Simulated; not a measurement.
# Calculations on Si32C33

### Relaxation

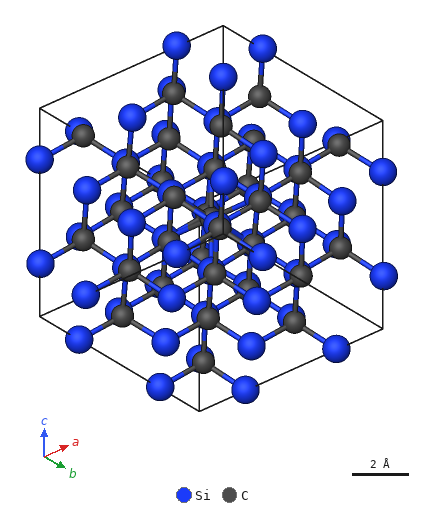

This is the input geometry for a relaxation of a defect cell of composition Si$_{32}$C$_{33}$ (cell charge +1). A ball-and-stick model of the cell of the calculation (origin shifted), seen from a free direction.

These are results of DFT, PBEsol, PAW, plane waves, not measurements.

(plane-wave cutoff 420 eV; k-point mesh 1 × 1 × 1; mesh shifted by (0.25, 0.25, 0.25); collinear spin; atoms relaxed in a fixed cell; force threshold 0.03 eV/Å; at most 80 steps)

```
CELL_PARAMETERS angstrom
8.71371 0.00000 0.00000
0.00000 8.71371 0.00000
0.00000 0.00000 8.71371
ATOMIC_POSITIONS crystal
Si 0.99953 0.00039 0.00082
Si 0.00274 0.00211 0.50036
Si 0.99889 0.49840 0.00242
Si 0.99769 0.49913 0.49938
Si 0.50282 0.00204 0.00345
Si 0.49836 0.00283 0.50152
Si 0.50125 0.49871 0.99806
Si 0.49836 0.50147 0.49718
Si 0.24967 0.25212 0.00107
Si 0.25335 0.25105 0.49621
Si 0.24946 0.75064 0.99980
Si 0.24864 0.75054 0.49851
Si 0.74948 0.25246 0.00206
Si 0.75051 0.24885 0.50104
Si 0.75032 0.75253 0.00030
Si 0.75498 0.74690 0.49606
Si 0.24884 0.00281 0.25368
Si 0.25804 0.00013 0.75107
Si 0.25060 0.50076 0.25271
Si 0.25234 0.49982 0.74988
Si 0.74698 0.99925 0.25083
Si 0.75208 0.99613 0.75019
Si 0.74845 0.49965 0.25294
Si 0.75215 0.50268 0.75057
Si 0.99909 0.24848 0.25018
Si 0.99813 0.25456 0.74768
Si 0.00363 0.75072 0.24977
Si 0.99527 0.75063 0.74817
Si 0.49998 0.25226 0.25200
Si 0.49810 0.25149 0.75442
Si 0.50187 0.74935 0.24739
Si 0.49783 0.75049 0.74598
C 0.12956 0.12416 0.12026
C 0.12791 0.12642 0.62319
C 0.12448 0.62401 0.12758
C 0.12647 0.62661 0.62351
C 0.62272 0.12306 0.12728
C 0.62635 0.12190 0.62632
C 0.62287 0.62433 0.12609
C 0.62291 0.62344 0.62814
C 0.37611 0.37762 0.12383
C 0.37962 0.37428 0.62492
C 0.37383 0.87309 0.12361
C 0.37615 0.87513 0.62408
C 0.87311 0.37355 0.12742
C 0.87421 0.37472 0.62402
C 0.87134 0.87268 0.12260
C 0.87738 0.87550 0.62712
C 0.37722 0.12954 0.37925
C 0.37223 0.12445 0.87416
C 0.37322 0.62642 0.37525
C 0.37369 0.61735 0.87045
C 0.87371 0.12368 0.37933
C 0.87787 0.12680 0.87146
C 0.87862 0.62698 0.37933
C 0.87624 0.62462 0.87357
C 0.12539 0.37422 0.37057
C 0.12099 0.37513 0.87415
C 0.12948 0.87681 0.37582
C 0.12494 0.87335 0.87313
C 0.62603 0.37700 0.37489
C 0.62784 0.37552 0.87557
C 0.62488 0.87734 0.37211
C 0.62585 0.87695 0.87656
C 0.49880 0.50102 0.74816
```

Predict the outcome.

Answer. Over 19 geometry steps the energy falls by 4.937 eV per cell of the calculation. The largest force component goes from 3.9 to 0.019 eV/Å. The atom that moves furthest is C65 (1.20 Å roughly along −a). By element the largest moves are C 1.20 Å, Si 0.74 Å. The lattice vectors keep their values. Some distances before and after: Si24–C65 2.208 → 3.426 Å, C62–C65 1.922 → 2.897 Å, C40–C65 1.844 → 2.810 Å, Si20–C42 1.901 → 2.772 Å. New near contacts form: C42–C65 (1.86 → 1.44 Å), C52–C65 (1.83 → 1.52 Å). Near contacts open: Si20–C42 (1.90 → 2.77 Å), Si24–C65 (2.21 → 3.43 Å). Among the angles between lasting bonds that change: Si11–C52–Si20 110.4° → 81.2°, C36–Si20–C58 108.2° → 136.7°, C36–Si20–C65 124.6° → 104.0°.

The end point in the same view:

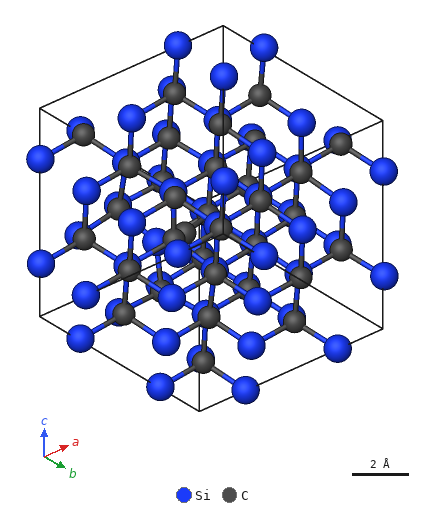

Limits of the set-up: the cell is charged, on a uniform background, and energies carry no finite-size correction.

### Relaxation

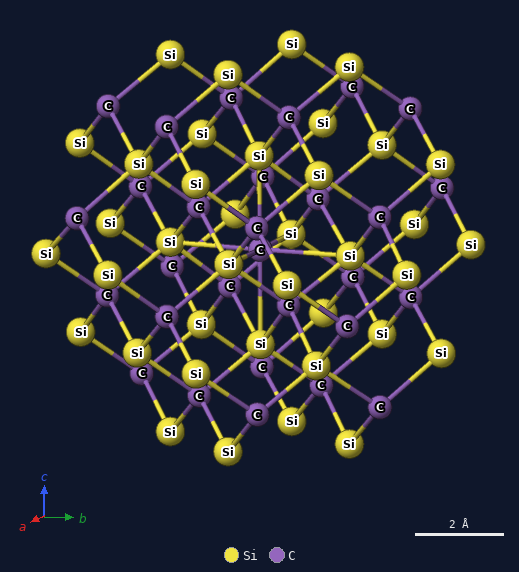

A defect cell of composition Si₃₂C₃₃ (cell charge +2), before the relaxation. The picture is a ball-and-stick view of the atoms within 5.0 Å of the atom that moves most (axes of the cell of the calculation (origin shifted)), seen slightly off an axis.

The calculation used DFT, PBEsol, PAW, plane waves.

(plane-wave cutoff 420 eV; k-point mesh 1 × 1 × 1; mesh shifted by (0.25, 0.25, 0.25); no spin polarisation; atoms relaxed in a fixed cell; force threshold 0.03 eV/Å; at most 80 steps)

```
Si C
1.0
     8.71371    0.00000    0.00000
     0.00000    8.71371    0.00000
     0.00000    0.00000    8.71371
Si C
32 33
Cartesian
  8.7096 0.0034 0.0071
  0.0238 0.0184 4.3600
  8.7040 4.3429 0.0211
  8.6936 4.3493 4.3514
  4.3815 0.0178 0.0301
  4.3426 0.0246 4.3701
  4.3678 4.3456 8.6968
  4.3425 4.3697 4.3323
  2.1755 2.1969 0.0093
  2.2077 2.1876 4.3238
  2.1737 6.5408 8.7120
  2.1666 6.5400 4.3438
  6.5307 2.1998 0.0179
  6.5397 2.1684 4.3659
  6.5380 6.5573 0.0026
  6.5786 6.5083 4.3225
  2.1683 0.0245 2.2105
  2.2485 0.0011 6.5446
  2.1837 4.3634 2.2021
  2.1989 4.3553 6.5342
  6.5090 8.7072 2.1857
  6.5534 8.6800 6.5370
  6.5218 4.3538 2.2041
  6.5540 4.3802 6.5403
  8.7057 2.1651 2.1800
  8.6974 2.2182 6.5151
  0.0317 6.5416 2.1764
  8.6725 6.5408 6.5193
  4.3566 2.1981 2.1958
  4.3403 2.1914 6.5738
  4.3731 6.5296 2.1557
  4.3379 6.5395 6.5003
  1.1289 1.0819 1.0479
  1.1146 1.1016 5.4303
  1.0847 5.4375 1.1117
  1.1020 5.4601 5.4330
  5.4262 1.0723 1.1091
  5.4579 1.0622 5.4576
  5.4275 5.4403 1.0987
  5.4278 5.4325 5.4735
  3.2773 3.2905 1.0790
  3.3079 3.2613 5.4454
  3.2574 7.6079 1.0771
  3.2776 7.6256 5.4381
  7.6080 3.2550 1.1103
  7.6176 3.2652 5.4375
  7.5926 7.6043 1.0683
  7.6452 7.6288 5.4645
  3.2870 1.1288 3.3047
  3.2435 1.0844 7.6171
  3.2521 5.4584 3.2699
  3.2562 5.3794 7.5848
  7.6133 1.0777 3.3054
  7.6495 1.1049 7.5937
  7.6561 5.4633 3.3054
  7.6353 5.4428 7.6120
  1.0926 3.2609 3.2290
  1.0543 3.2688 7.6171
  1.1283 7.6403 3.2748
  1.0887 7.6101 7.6082
  5.4550 3.2850 3.2667
  5.4708 3.2722 7.6295
  5.4450 7.6449 3.2424
  5.4535 7.6415 7.6381
  4.3464 4.3657 6.5192
```

Question: Predict the outcome.

Answer: Over 10 geometry steps the energy falls by 4.091 eV per cell of the calculation. The largest force component goes from 4.7 to 0.014 eV/Å. The largest move is that of C65, 0.86 Å along [−1 1 −1]. By element the largest moves are C 0.86 Å, Si 0.20 Å. The lattice vectors keep their values. Near-neighbour distances that change, for instance: C62–C65 1.922 → 2.851 Å, Si30–C65 2.175 → 2.856 Å, Si7–C65 2.178 → 2.842 Å, Si24–C65 2.208 → 2.842 Å. Near contacts open: Si30–C65 (2.18 → 2.86 Å), Si7–C65 (2.18 → 2.84 Å). Bond angles that change, for instance: C44–Si32–C65 126.4° → 100.3°, Si8–C65–Si32 89.4° → 114.8°, C36–Si20–C65 124.6° → 99.8°.

Step by step:

```
step  E − E(0), meV/atom  largest force component, eV/Å
   0                0.00                         4.7290
   1              -25.97                         2.2089
   2              -39.16                         1.0661
   3              -47.36                         1.3641
   4              -52.37                         1.7172
   5              -59.02                         1.1160
   6              -62.64                         0.3751
   7              -62.64                         0.3747
   8              -62.91                         0.0780
   9              -62.93                         0.0327
  10              -62.93                         0.0140
```

After the run, drawn alike:

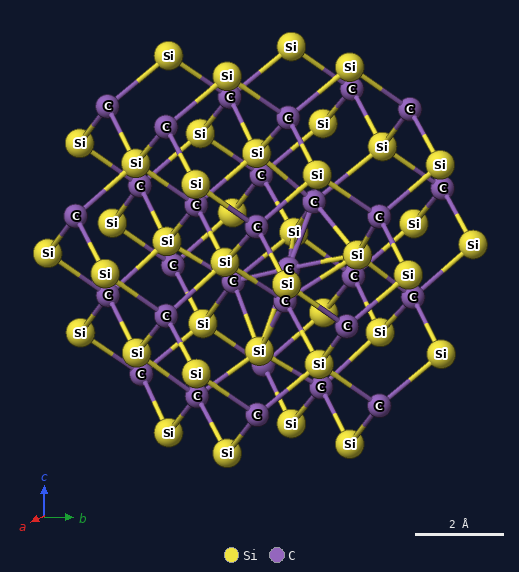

Limits of the set-up: the cell is charged, on a uniform background, and energies carry no finite-size correction.

### Defect

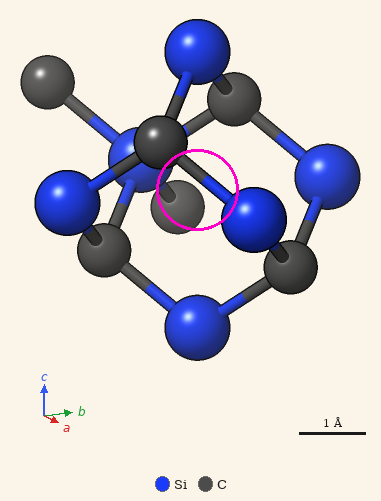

Perfect SiC. The picture is a ball-and-stick view of the atoms within 3.3 Å of one point, seen slightly off an axis.

Method: DFT, PBEsol, PAW, plane waves. (plane-wave cutoff 420 eV; k-point mesh 1 × 1 × 1; mesh shifted by (0.25, 0.25, 0.25); collinear spin) Fermi-Dirac smearing of 0.01 eV. A uniform background neutralises the charged cell. The axes drawn are those of the host's conventional cell.

An extra carbon atom is put between the host's atoms (an interstitial) at the ringed place, in charge state +1. The supercell has 64 sites, and the atoms are relaxed at the host's cell.

**Predict the relaxed surroundings of the defect.**

The C atom starts at a place that has, in the undisturbed host, about 4 C at 1.88 to 1.89 Å, 6 Si at 2.18 Å around it and ends with 2 C at 1.44 to 1.52 Å, 1 Si at 1.70 Å. Of the host's atoms, a silicon atom moves furthest from its site, by 0.75 Å. The C atom itself moves about 1.23 Å from where it was put, the exact value depending on how a shift of the host is counted. The cell's net moment is 1.00 μB.

The relaxed defect, seen from the same direction:

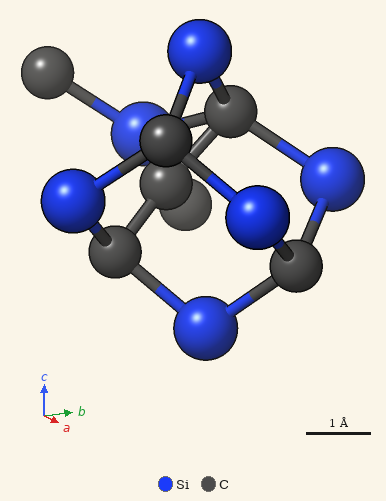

Limits of the set-up: the cell is charged, on a uniform background, and energies carry no finite-size correction.

### Defect

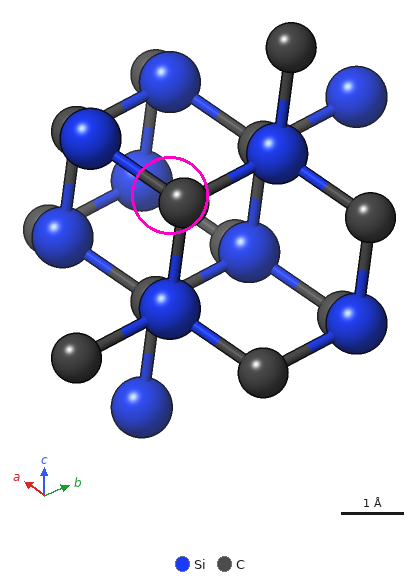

Perfect SiC. A ball-and-stick model of the atoms within 3.8 Å of one point, seen from a free direction.

These are results of DFT, PBEsol, PAW, plane waves, not measurements. Set-up: plane-wave cutoff 420 eV; k-point mesh 1 × 1 × 1; mesh shifted by (0.25, 0.25, 0.25); collinear spin. Fermi-Dirac smearing of 0.01 eV. A uniform background neutralises the charged cell. The axes drawn are those of the host's conventional cell.

An extra carbon atom is put between the host's atoms (an interstitial) at the ringed place, in charge state −1. The supercell has 64 sites, and the atoms are relaxed at the host's cell.

How do the neighbours respond?

The C atom starts at a place that has, in the undisturbed host, about 4 C at 1.88 to 1.89 Å, 6 Si at 2.18 Å around it and ends with 2 C at 1.52 to 1.64 Å, 1 Si at 1.72 Å. Of the host's atoms, a silicon atom moves furthest from its site, by 0.71 Å. The C atom itself moves about 1.26 Å from where it was put, the exact value depending on how a shift of the host is counted. The cell's net moment is 1.00 μB.

The relaxed defect, seen from the same direction:

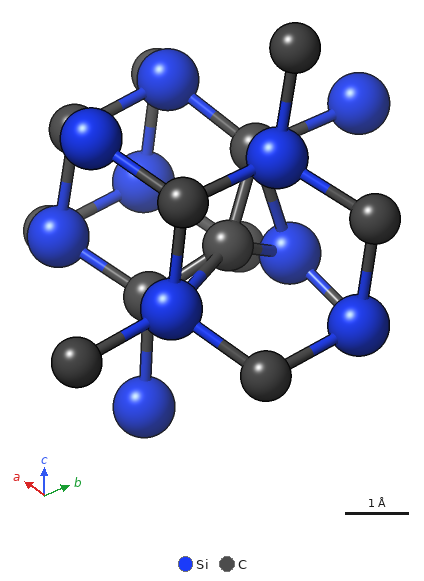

Limits of the set-up: the cell is charged, on a uniform background, and energies carry no finite-size correction.

Time and hardware: 3 timed runs behind this (PBEsol relaxation; inputs of 65 atoms) took 10 s to 3.2 min of wall time each, on 7 to 8 threads of Arm Neoverse V2, plus one NVIDIA GB300 GPU for one of the runs. The machines were shared, so the times are rough. The program was a development build.
